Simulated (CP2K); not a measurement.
**Au: 6 runs along one coordinate**

System: Au (Pm-3m, 1 atom in the cell).
Method: Kohn-Sham DFT of a periodic cell, PBEsol, GTH-PBE with UZH-TZVP basis, no spin polarisation (CP2K 2026.2).

The 6 runs differ only in the geometry, by an even scaling of the cell at fixed fractional positions. The structure was built on a prototype by a generator; it need not be a known phase.

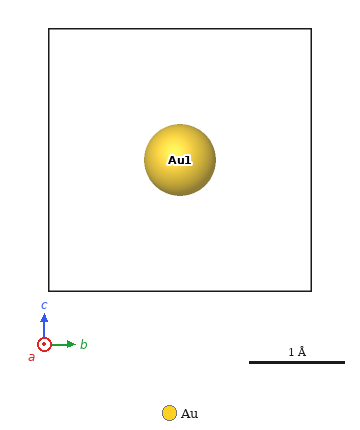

Figure 1. The structure of run 4 (ball-and-stick view of the cell of the calculation, along the a axis; atoms are numbered from 1 in the order of the input). An atom can appear more than once, as a periodic image.

### Input of run 4
```
&GLOBAL
  PROJECT au_eos
  RUN_TYPE ENERGY_FORCE
  PRINT_LEVEL LOW
&END GLOBAL
&FORCE_EVAL
  METHOD QS
  STRESS_TENSOR ANALYTICAL
  &DFT
    BASIS_SET_FILE_NAME BASIS_MOLOPT_UZH
    POTENTIAL_FILE_NAME POTENTIAL_UZH
    WFN_RESTART_FILE_NAME previous-RESTART.kp
    &MGRID
      CUTOFF 500
      REL_CUTOFF 60
      NGRIDS 5
    &END MGRID
    &QS
      METHOD GPW
      EPS_DEFAULT 1.0E-9
    &END QS
    &KPOINTS
      SCHEME MONKHORST-PACK 10 10 10
      GAMMA_CENTERED T
      SYMMETRY T
      SYMMETRY_BACKEND SPGLIB
    &END KPOINTS
    &SCF
      SCF_GUESS RESTART
      EPS_SCF 1.0E-6
      MAX_SCF 100
      ADDED_MOS 11
      CHOLESKY OFF
      EPS_EIGVAL 1.0E-7
      &DIAGONALIZATION ON
        ALGORITHM STANDARD
      &END DIAGONALIZATION
      &MIXING ON
        METHOD BROYDEN_MIXING
        ALPHA 0.4
        BETA 1.5
        NBUFFER 8
      &END MIXING
      &SMEAR ON
        METHOD FERMI_DIRAC
        ELECTRONIC_TEMPERATURE 300.56
      &END SMEAR
    &END SCF
    &XC
      &XC_FUNCTIONAL
        &GGA_X_PBE_SOL
        &END GGA_X_PBE_SOL
        &GGA_C_PBE_SOL
        &END GGA_C_PBE_SOL
      &END XC_FUNCTIONAL
    &END XC
    &PRINT
      &KPOINTS ON
      &END KPOINTS
      &MULLIKEN ON
      &END MULLIKEN
      &MO ON
        ENERGIES T
        OCCUPATION_NUMBERS T
        &EACH
          QS_SCF 0
        &END EACH
        ADD_LAST NUMERIC
      &END MO
    &END PRINT
  &END DFT
  &SUBSYS
    &CELL
      A 2.7666119212 0.0000000000 0.0000000000
      B 0.0000000000 2.7666119212 0.0000000000
      C 0.0000000000 0.0000000000 2.7666119212
      PERIODIC XYZ
    &END CELL
    &COORD
      SCALED
      Au  0.5000000000 0.5000000000 0.5000000000
    &END COORD
    &KIND Au
      BASIS_SET TZVP-MOLOPT-PBE-GTH-q11
      POTENTIAL GTH-PBE-q11
    &END KIND
    &PRINT
      &ATOMIC_COORDINATES ON
      &END ATOMIC_COORDINATES
      &CELL ON
      &END CELL
      &SYMMETRY ON
      &END SYMMETRY
    &END PRINT
  &END SUBSYS
  &PRINT
    &FORCES ON
    &END FORCES
    &STRESS_TENSOR ON
    &END STRESS_TENSOR
  &END PRINT
&END FORCE_EVAL
```

Command:
```bash
OMP_NUM_THREADS=1 cp2k.psmp -i au_eos.inp -o au_eos.out
```

Lattice vectors (Å) and fractional positions of run 4:
```
   2.766612    0.000000    0.000000
   0.000000    2.766612    0.000000
   0.000000    0.000000    2.766612
Au  0.500000  0.500000  0.500000
```

Run 3 differs from it as follows:
```diff
-      A 2.7666119212 0.0000000000 0.0000000000
-      B 0.0000000000 2.7666119212 0.0000000000
-      C 0.0000000000 0.0000000000 2.7666119212
+      A 2.7299637395 0.0000000000 0.0000000000
+      B 0.0000000000 2.7299637395 0.0000000000
+      C 0.0000000000 0.0000000000 2.7299637395
```

### Results, with one run withheld

| run | volume per atom (Å³) | free energy per atom, from the lowest run given (meV) | pressure (GPa) |
| --- | --- | --- | --- |
| 1 | 19.515 | 11.37 | 6.01 |
| 2 | 19.930 | 0.00 | 2.89 |
| 3 | 20.346 | ? | ? |
| 4 | 21.176 | 5.20 | −3.99 |
| 5 | 21.591 | 18.06 | −5.90 |
| 6 | 22.006 | 35.57 | −7.57 |

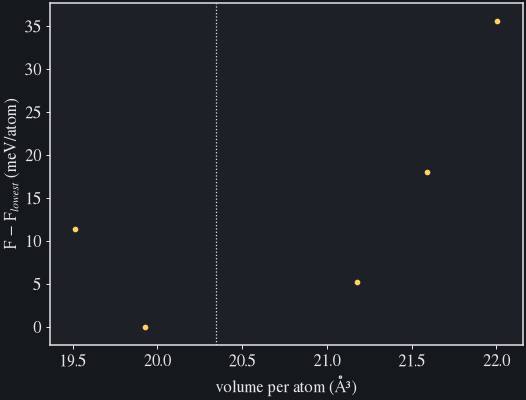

Figure 2. Free energy per atom of the runs given; the dotted line marks run 3.

Fit the runs given and predict run 3.

A cubic polynomial in V^(−2/3) (the Birch–Murnaghan form), fitted to the 5 runs given, misses them by at most 0.01 meV per atom. With x = V^(−2/3) − 0.13219 Å⁻², it reads F = −1.8787 − 3141.8 x + 9.4416e+05 x² − 3.019e+05 x³ (meV per atom). At run 3 it gives −4.40 meV per atom, and the run itself gives −4.27. The slope of the fit gives a pressure −dF/dV of 0.43 GPa there, and the run prints 0.45 GPa. The fit has its minimum at 20.420 Å³ per atom, where V d²F/dV² gives 118 GPa: the bulk modulus at this level, since symmetry fixes the shape and the positions.

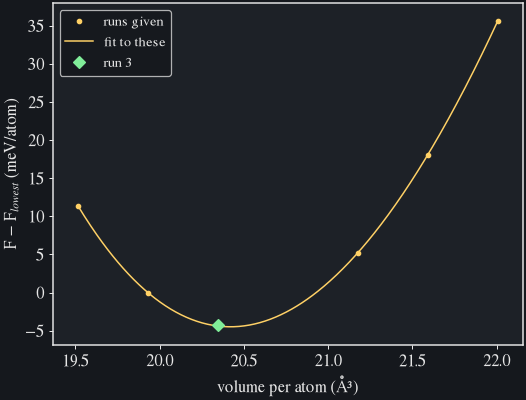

Figure 3. The fit and the withheld run.

### Some lines of the output (run 3)
```
[...]
 CELL| Volume [angstrom^3]:                                            20.345606
 CELL_REF| Volume [angstrom^3]:                                        20.345606
                        Smear method:                                FERMI_DIRAC
  Step     Update method      Time    Convergence         Total energy    Change
  Fermi energy:                                                 0.26804644906645
  Total energy:                                               -33.07916328059900
  Total energy (extrapolated to T->0):                        -33.07914523969080
 MO| E(Fermi):            0.268046 a.u.          7.293915 eV
```

Notes: Spin–orbit coupling is left out, which matters for Au.

Timing: 6 timed runs behind this (PBEsol single point) took 62 to 83 s of wall time each (median 63 s), on one thread of Intel Xeon Platinum 8259CL (Skylake/Cascade Lake). The hosts were shared, so the times are rough.
